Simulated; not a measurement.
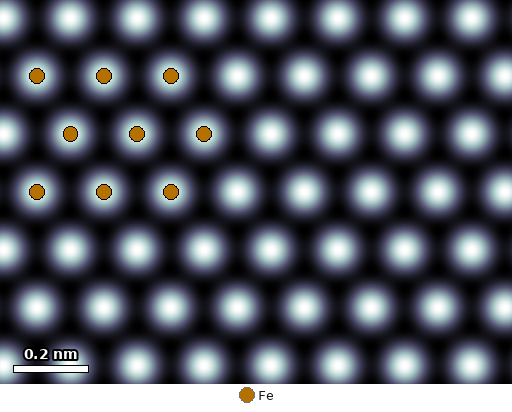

Integrated-DPC-like image of Fe (Pm-3m, No. 221) along [111]. Simulated as the projected potential of neutral atoms (B = 0.5 Å²) blurred by a 0.94 Å probe, the thin-sample limit of integrated differential phase contrast. Atomic positions: the geometry given to an electronic-structure calculation, possibly off equilibrium; the starting structure was generated, so it need not be a known form of this composition.

Coloured dots in one corner mark the columns of the model.

**Describe what the image shows.**

The columns repeat on a hexagonal net with a repeat of 1.83 Å (plane group p6mm). All columns are alike (Fe). The shortest distance between visible columns is 1.83 Å in projection. Along the beam the structure repeats every 3.88 Å (by the cell; the image doesn't show it).

Cost: the run behind this took 10 s of wall time on one thread of Intel Xeon Platinum 8259CL (Skylake/Cascade Lake). The host was shared with other jobs. The program was a development build.
